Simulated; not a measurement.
## Run report: Co, single-point calculation

Co (2 atoms in the cell), computed with DFT, BLYP, plane waves (420 eV) with PAW, scalar-relativistic, spin-polarised.

It belongs to a series of runs on one base structure; here: volume × 1.12. Figures and captions count atoms from 1; the log counts them from 0 in places.

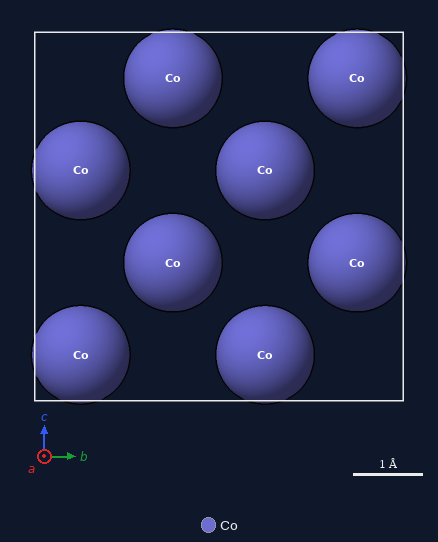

Figure 1. The input geometry (spheres-only view of the cell 4 times as large as that of the calculation, set on its symmetry axes, along the a axis).

## Results in brief

- outcome: converged
- space group (tolerance 0.01 Å): Fd-3m (227)
- electrons treated: 34
- free energy: −10266.5545 eV
- Fermi energy: 9.069 eV
- net moment of the cell: 3.54 μB
- integrated absolute moment: 3.82 μB
- pressure: −7.69 GPa
- hardware: 2 threads of Arm Neoverse V1, 112 GiB of memory available, shared host
- wall time: 8.7 s (CPU time 15 s)
- peak memory: 0.36 GiB

The cell is under a tension of 7.7 GPa at this level, so it is not at its volume of zero pressure.

## Input file
```yaml
crystal:
  lattice:
    - [0.0, 2.6774528184, 2.6774528184]
    - [2.6774528184, 0.0, 2.6774528184]
    - [2.6774528184, 2.6774528184, 0.0]
  atoms:
    - { symbol: Co, position: [0.125, 0.125, 0.125], spin: 1.736 }
    - { symbol: Co, position: [0.875, 0.875, 0.875], spin: 1.736 }
hamiltonian:
  xc: blyp
  pseudopotentials:
    kind: paw
    paw:
      Co: "pseudopotentials/Co.paw"
basis:
  ecutwfc: 420
  fft_grid_basis: typed
kpoints:
  mp_grid: { grid: [12, 12, 12], shift: [0, 0, 0] }
magnetization:
  spin_polarized: true
scf:
  occupations: { method: fermi_dirac, width: 0.05 }
  lower_state_search: "off"
output:
  stress: true
  write_density: true
  write_potential: true
  elf: true
  volumetric_format: npy
```

## What the program printed
```
Engine: dft, aarch64-unknown-linux-gnu
Pseudopotentials: kind: paw
Pseudopotential: Co, paw, valence charge 17, recommended cutoff 420 eV (normal), [file]
Functional definition: BLYP
  parameter beta = 0.0042
  parameter a = 0.04918
  parameter b = 0.132
  parameter c = 0.2533
  parameter d = 0.349
  exchange = b88_x(beta = beta)
  correlation = lyp_c(a = a, b = b, c = c, d = d)
Crystal: 2 atoms, lattice volume = 38.388 Å³
Basis set: ecut = 420 eV, 749 PW (Γ), exchange–correlation on 54×54×54 points (8 copies of the dense FFT grid, shifted against one another)
Bands: 23, of which v1, the nominal top of the filled ones, is band 17 counted from 1 (16 counted from 0)
Symmetry: 48 space group operations
Space group: Fd-3m (ITA 227), of the structure as read, at distance tolerance 3.4e-5 Å
Magnetic group: BNS 227.128 (UNI 1630), of the structure as read, at distance tolerance 3.4e-5 Å
k-points: 72 of 1728
Non-local potential: Co, projectors of the file, l = 0: 3, l = 1: 2, l = 2: 3, l = 3: 1
PAW form: soft (Blöchl's): semilocal exchange-correlation on the pseudo side does not see the compensation charge
PAW frozen core: Co, regenerated for the run's functional, and the local potential with it (the file was generated under x = pbe(κ = 0.804, μ = 0.2195149727645171), c = pbe(β = 0.06672455060314922))
PAW one-centre angular grid: Co, 590 points (default); XC on 64 Gauss nodes
Initial density: superposition of atomic densities (chi_scale 0.1, normalization cell)
Starting moments: Σ|m| = 3.472 μB on 2 of 2 sites
Initial wavefunctions: pseudopotential atomic-orbital guess
Functional: x = b88, c = lyp
SCF iter   1: F=—  HF=-10267.102857 eV  |F-HF|=—  |Δ(HF+E_count)|=         —  Δρ=7.15e-2 (↑7.15e-2 ↓4.02e-2)  dr2=3.94e0  dr2_m=1.68e-1  M=3.209 μB ∫|m|=3.258 μB  β_m=1.00  ethr=3.10e-3  ⟨swp⟩=5.4  Hψ=13052  notcnv=0
preconditioner: auto → Kerker (q_TF=auto, 2.674 Å⁻¹)  [metal: Δε(μ)=0.010 eV  Ē_g=6.713 eV  σ=0.050 eV  W_gap=0.05  n_scr=14 (ndim 8)  ℏωp=25.4 eV  f_vac=0.002  D(μ)=3.06/eV (n_scr^D=26)]
spin=Collinear: Kerker preconditioning applied to the charge; magnetization (m = ρ↑ − ρ↓) channel mixes plain (no charge-response kernel on spin).
SCF iter   2: F=—  HF=-10266.626590 eV  |F-HF|=—  |Δ(HF+E_count)|=   4.76e-1  Δρ=2.45e-2 (↑2.21e-2 ↓2.45e-2)  dr2=4.60e-1  dr2_m=1.04e-1  M=3.371 μB ∫|m|=3.526 μB  β_m=1.00  ethr=3.10e-3  ⟨swp⟩=2.2  Hψ=6533  notcnv=0  defer=27
SCF iter   3: F=—  HF=-10266.529525 eV  |F-HF|=—  |Δ(HF+E_count)|=   9.71e-2  Δρ=1.28e-2 (↑1.28e-2 ↓1.21e-2)  dr2=3.09e-1  dr2_m=5.41e-3  M=3.402 μB ∫|m|=3.593 μB  β_m=1.00  ethr=1.35e-3  ⟨swp⟩=2.0  Hψ=4498  notcnv=0  defer=27
SCF iter   4: F=—  HF=-10266.461474 eV  |F-HF|=—  |Δ(HF+E_count)|=   6.81e-2  Δρ=9.36e-3 (↑4.15e-3 ↓9.36e-3)  dr2=2.26e-2  dr2_m=1.06e-2  M=3.474 μB ∫|m|=3.689 μB  β_m=1.00  ethr=9.10e-4  ⟨swp⟩=2.7  Hψ=5635  notcnv=0  defer=27
SCF iter   5: F=—  HF=-10266.492003 eV  |F-HF|=—  |Δ(HF+E_count)|=   3.05e-2  Δρ=6.29e-3 (↑3.33e-3 ↓6.29e-3)  dr2=2.21e-2  dr2_m=1.36e-3  M=3.498 μB ∫|m|=3.726 μB  β_m=1.00  ethr=6.66e-5  ⟨swp⟩=1.1  Hψ=4089  notcnv=0  defer=27
SCF iter   6: F=—  HF=-10266.517753 eV  |F-HF|=—  |Δ(HF+E_count)|=   2.57e-2  Δρ=3.10e-3 (↑3.10e-3 ↓1.93e-3)  dr2=6.00e-3  dr2_m=1.43e-4  M=3.497 μB ∫|m|=3.735 μB  β_m=0.30  ethr=6.49e-5  ⟨swp⟩=2.0  Hψ=6570  notcnv=0  defer=27
Mixer restart at iter 6: flushing history
spin-set hold released at iteration 6 (site moments contracting): the magnetisation degrees of freedom join the quasi-Newton model from the next iteration; the mixer history was flushed
SCF iter   7: F=—  HF=-10266.535272 eV  |F-HF|=—  |Δ(HF+E_count)|=   1.75e-2  Δρ=2.62e-3 (↑2.62e-3 ↓5.71e-4)  dr2=2.08e-3  dr2_m=6.18e-4  M=3.508 μB ∫|m|=3.752 μB  β_m=0.65  ethr=1.76e-5  ⟨swp⟩=2.1  Hψ=5585  notcnv=0  defer=26
SCF iter   8: F=—  HF=-10266.555747 eV  |F-HF|=—  |Δ(HF+E_count)|=   2.05e-2  Δρ=4.10e-3 (↑4.10e-3 ↓1.70e-3)  dr2=7.49e-3  dr2_m=5.33e-4  M=3.529 μB ∫|m|=3.794 μB  β_m=0.58  ethr=6.13e-6  ⟨swp⟩=2.0  Hψ=6332  notcnv=0  defer=26
SCF iter   9: F=—  HF=-10266.554296 eV  |F-HF|=—  |Δ(HF+E_count)|=   1.45e-3  Δρ=1.99e-3 (↑5.77e-4 ↓1.99e-3)  dr2=3.89e-4  dr2_m=5.36e-4  M=3.541 μB ∫|m|=3.809 μB  β_m=0.74  ethr=6.13e-6  ⟨swp⟩=2.0  Hψ=6650  notcnv=0  defer=26
SCF iter  10: F=—  HF=-10266.554595 eV  |F-HF|=—  |Δ(HF+E_count)|=   2.99e-4  Δρ=1.16e-3 (↑2.84e-4 ↓1.16e-3)  dr2=4.11e-4  dr2_m=7.35e-5  M=3.542 μB ∫|m|=3.813 μB  β_m=0.87  ethr=1.14e-6  ⟨swp⟩=2.1  Hψ=5180  notcnv=0  defer=23
SCF iter  11: F=—  HF=-10266.554549 eV  |F-HF|=—  |Δ(HF+E_count)|=   4.58e-5  Δρ=1.96e-5 (↑1.67e-5 ↓1.96e-5)  dr2=3.30e-7  dr2_m=6.03e-9  M=3.542 μB ∫|m|=3.815 μB  β_m=0.80  ethr=1.14e-6  ⟨swp⟩=2.2  Hψ=4420  notcnv=0  defer=23
SCF iter  12: F=—  HF=-10266.554548 eV  |F-HF|=—  |Δ(HF+E_count)|=   7.28e-7  Δρ=4.94e-5 (↑4.59e-5 ↓4.94e-5)  dr2=1.58e-6  dr2_m=1.28e-8  M=3.542 μB ∫|m|=3.814 μB  β_m=0.90  ethr=2.94e-10  ⟨swp⟩=10.4  Hψ=23806  notcnv=0
SCF iter  13: F=-10266.554548 eV  HF=-10266.554548 eV  |F-HF|=2.17e-8  |Δ(HF+E_count)|=   5.01e-8  Δρ=4.72e-6 (↑4.72e-6 ↓3.27e-6)  dr2=1.46e-8  dr2_m=5.23e-10  M=3.542 μB ∫|m|=3.814 μB  ethr=2.94e-10  ⟨swp⟩=6.1  Hψ=20921  notcnv=0
SCF 1 converged in 13 iterations: F = -10266.554548 eV  dr2 = 1.46e-8
  greatest PAW one-centre occupation: 1.002 electrons in one spin orbital (limit 2), on the Co atom at site 1 (counted from 0), in its partial waves of l = 1
```

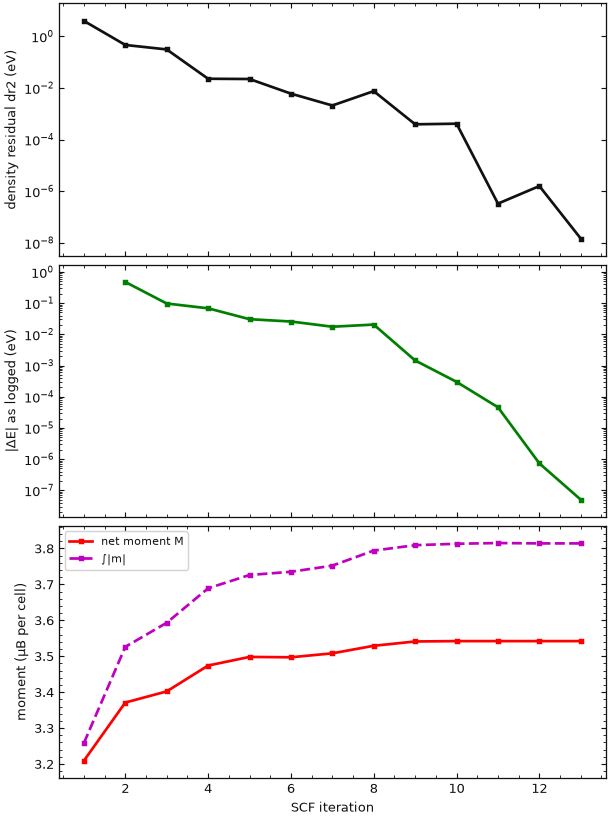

Figure 2. Convergence of the self-consistent field: density residual dr2, size of the energy change and magnetic moment against the SCF iteration. The residual falls unevenly and jumps up by a factor of two or more 2 times on the way down. The net moment goes from 3.2 to 3.5 μB per cell.

```
SCF converged after 13 iterations
Magnetization: 3.5419 μB (18.7709 up, 15.2291 down)
Absolute magnetization: 3.8156 μB (∫|ρ↑−ρ↓|, with the PAW one-centre terms)
Spin contamination: 0.0826 ħ² per cell (⟨S²⟩ above its minimum at these occupations)
Per-site moments (μB) at R_I (Å): [(1.808267031836843, 0.956481140244565), (1.8082670318368426, 0.956481140244565)]
Free energy (F): -10266.554548 eV
Harris-Foulkes:  -10266.554548 eV  (|F-HF|=2.17e-8)
Internal energy: -10266.537067 eV  (E = F + TS)
E sigma→0 (E₀):  -10266.545807 eV
Entropy (-TS):   -0.017482 eV (-8.741 meV/atom)
Fermi energy:    9.069438 eV
--- Per-component energies (eV) ---
  E_band       = -798.955262
  E_kinetic    = 903.355031
  E_local      = -7828.721963  (includes V_loc(G=0)·N_el)
  E_nonlocal   = 913.511417
  E_hartree    = 3300.054539
  E_xc         = -310.390883
  E_vxc        = -398.503283  (∫ρ·V_xc dr)
  E_paw        = -3058.077169  (= ΣΔE_a)
  E_vpaw       = -988.709086  (= ΣTr[D̂ρ^β])
  E_aug_tail   = 0.000107  (compensation charges beyond the density's cutoff)
  E_ewald      = -4186.282326
  E_core_change = 0.014181  (= ΣΔE_core)
  E_smearing   = -0.017482  (= −TS)
  E_closure    = -0.000000  (closes the sum)
  Σ components = -10266.554548   (vs F -10266.554548, Δ=0.00e0)
--- Stress (GPa, compression-positive) ---
       -7.685106       0.000000      -0.000000
        0.000000      -7.685106       0.000000
        0.000000       0.000000      -7.685106
  P = ⅓ Tr σ = -7.6851 GPa (-76.851 kbar)
--- Band table (eV; the first three rows and the last of 144) ---
  k-point 0 ↑: bands = ["-86.6064", "-86.5179", "-50.0160", "-50.0160", "-50.0160", "-49.8361", "-49.8361", "-49.8361", "3.2998", "6.0468", "6.0468", "6.1913", "6.1913", "6.1913", "7.4608", "7.4608", "7.4608", "8.1830", "8.1830", "19.6655", "19.6655", "19.6655", "20.2679"]
  k-point 1 ↑: bands = ["-86.6052", "-86.5190", "-50.0173", "-50.0173", "-50.0154", "-49.8369", "-49.8348", "-49.8348", "3.4107", "6.0063", "6.0063", "6.1947", "6.2530", "6.2530", "7.4332", "7.4522", "7.4522", "8.1876", "8.1876", "17.8515", "19.0316", "19.0316", "20.9580"]
  k-point 2 ↑: bands = ["-86.6020", "-86.5223", "-50.0206", "-50.0206", "-50.0137", "-49.8390", "-49.8316", "-49.8316", "3.7358", "5.9642", "5.9642", "6.2081", "6.3452", "6.3452", "7.3611", "7.4411", "7.4411", "8.1965", "8.1965", "15.6791", "18.2813", "18.2813", "21.0443"]
  k-point 71 ↓: bands = ["-84.3723", "-84.3723", "-47.9385", "-47.9385", "-47.8043", "-47.8043", "-47.6689", "-47.6689", "7.1816", "7.1816", "7.5695", "7.5695", "8.3535", "8.3535", "8.6961", "8.6961", "10.3126", "10.3126", "11.2517", "11.2517", "12.2151", "12.2151", "21.9682"]
```

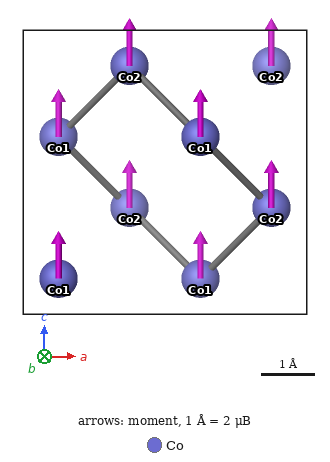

Figure 3. Magnetic moments of the sites as pink arrows (ball-and-stick view of the cell 4 times as large as that of the calculation, set on its symmetry axes, along the b axis; atoms are numbered from 1 in the order of the input); small moments hardly show. The run is collinear, so the axis drawn is arbitrary. Site moments: Co1, Co2 (1.81 μB). They are counted near the atoms and needn't add up to the moment of the cell.
